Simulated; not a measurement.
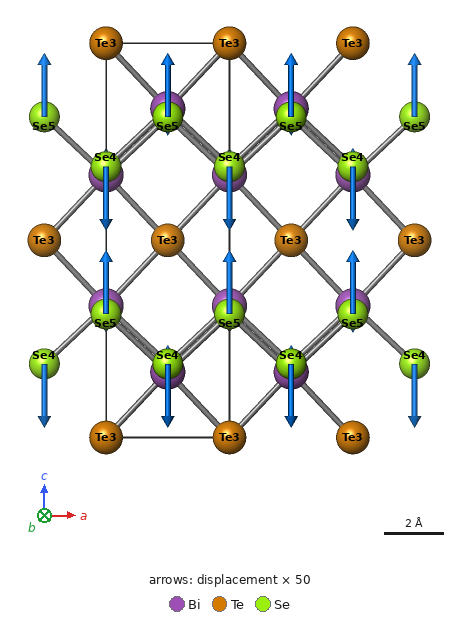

This is a relaxation of crystalline Bi2TeSe2 (built on the Y2TeS2-71 type type). The starting structure is drawn; blue arrows show the displacements (the part carried along by the change of the cell is left out), magnified 50 times.

The picture is a ball-and-stick view of the conventional cell (2 times the calculation's cell), repeated 2 × 1 × 1 with one cell outlined, seen along the b axis. Lengths and directions refer to the drawn axes.

Theory: DFT, r2SCAN+rVV10, plane waves, PAW. (plane-wave cutoff 500 eV; k-point mesh 6 × 6 × 6; occupations fermi dirac; smearing width 0.03 eV; no spin polarisation; cell and atoms relaxed; force threshold 0.01 eV/Å; at most 120 steps)

### Which element moves most?

Selenium: up to 0.044 Å, against 0.019 Å for bismuth.

### Describe the change and its energy.

The largest moves relative to the cell, 0.044 Å, are those of Se atoms. Largest moves by element: Se 0.044 Å, Bi 0.019 Å. Te stays in place. The volume changes by +0.1 %, with a 4.242 → 4.263 Å (+0.5 %), b 5.817 → 5.839 Å (+0.4 %), c 13.552 → 13.444 Å (−0.8 %). Some distances before and after: Bi–Se 2.911 → 2.925 Å, Bi–Te 3.093 → 3.101 Å. Bond angles that change, for instance: Bi–Se–Bi 169.0° → 171.6°, Se–Bi–Se 169.0° → 171.6°. The space group stays Immm (No. 71). After 4 accepted moves (5 points after the start) the energy has fallen by 4.2 meV per cell of the calculation. Largest force component: 0.098 eV/Å at the start, 0.0056 eV/Å at the end. The pressure goes from 0.50 to 0.01 GPa. At 1 point the geometry stayed and the basis and grid were re-selected for the new cell (energy shift of less than 0.05 meV per cell of the calculation at most each time).

Cost: the r2SCAN+rVV10 relaxation behind this (5 atoms in its input) needed 6.3 min of wall time on 2 threads of Arm Neoverse N1, with a peak memory of 1.9 GiB. Command: `dft run input.yaml --threads 2 --pin off --max-ram 2211MiB --backend cpu --events-out ev --progress --plain --runs-dir out`. The host was shared with other jobs. The program was a development build.
